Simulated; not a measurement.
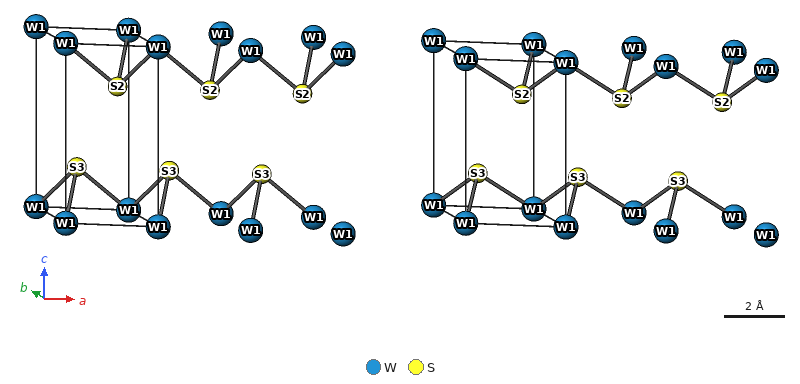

Two geometries of solid WS2 (built on the ZrS2-164 type type), drawn at one scale. One is the start of a relaxation, the other its converged end. Style: ball-and-stick. Shown: the cell of the calculation, repeated 3 × 1 × 1 with one cell outlined, slightly off an axis.

The calculation used DFT, PBEsol, plane waves, PAW. Settings: plane-wave cutoff 420 eV; k-point mesh 9 × 9 × 4; occupations fermi dirac; smearing width 0.03 eV; no spin polarisation; cell and atoms relaxed; force threshold 0.01 eV/Å; at most 120 steps.

Which of the two is the end point?

Answer. The left one is the relaxed one. The largest moves relative to the cell, 0.12 Å, are those of S2 and S3. S3 goes along +c. W stays in place. Cell: a = b 3.426 → 3.162 Å (−7.7 %), c 5.606 → 6.129 Å (+9.3 %). Volume −6.8 %. Some distances before and after: W1–W1 3.426 → 3.162 Å, W1–S2 2.386 → 2.413 Å. Bond angles that change, for instance: W1–S3–W1 91.8° → 81.9°, S2–W1–S3 88.2° → 98.1°, S2–W1–S2 91.8° → 81.9°. The space group stays P-3m1 (No. 164). The energy falls by 171 meV per atom in 6 accepted moves (7 points after the start). Largest force component: 1.6 eV/Å at the start, 0.0008 eV/Å at the end. Pressure: 1.44 GPa at the start and 0.01 GPa at the end. At 1 point the geometry stayed and the basis and grid were re-selected for the new cell (energy shift of less than 0.05 meV per atom at most each time).

Run time: the PBEsol relaxation behind this (3 atoms in its input) needed 23 s of wall time on 2 threads of Intel Xeon at 2.5 GHz (Skylake/Cascade Lake), with a peak memory of 0.4 GiB. The command was `dft run input.yaml --threads 2 --pin off --max-ram 2211MiB --backend cpu --events-out ev --progress --plain --runs-dir out`. The host was shared, so the time is rough. The program was a development build.
